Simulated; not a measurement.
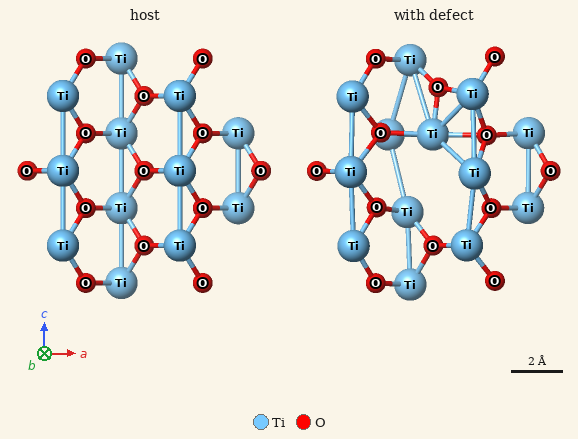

Left: perfect TiO$_{2}$. Right: the same region with one point defect, after relaxing the atoms in a supercell of 72 sites. The picture is a ball-and-stick view of the atoms within 5.4 Å of one point, in a slice 3.4 Å thick across the line of sight, seen along the b axis.

The calculation used DFT, PBEsol, PAW, plane waves. Settings: plane-wave cutoff 420 eV; k-point mesh 1 × 1 × 1; mesh shifted by (0.25, 0.25, 0.25); collinear spin. Fermi-Dirac smearing of 0.01 eV. A uniform background neutralises the charged cell. The axes drawn are those of the host's conventional cell.

Which defect is it?

Answer. An oxygen atom is replaced by titanium.

The charge state of the cell is +1.

How does the lattice respond?

Answer. In the host the O atom has 3 Ti at 1.94 to 1.98 Å; the Ti atom ends with 5 O at 1.86 to 2.14 Å. Of the host's atoms, a titanium atom moves furthest from its site, by 1.12 Å. The Ti atom itself moves about 1.42 Å from where it was put, the exact value depending on how a shift of the host is counted. The cell's net moment is 1.00 μB.

Limits of the set-up: the cell is charged, on a uniform background, and energies carry no finite-size correction.

Cost: the PBEsol relaxation behind this (72 atoms in its input) took 56 s of wall time on one NVIDIA GB300 GPU, with 8 threads of Arm Neoverse V2. The command was `dft run in.yaml --threads 8 --pin off --max-ram 118750MiB --runs-dir r --events-out ev --progress --plain --backend cuda --devices 0,`. The machine was shared, and the program was a development build.
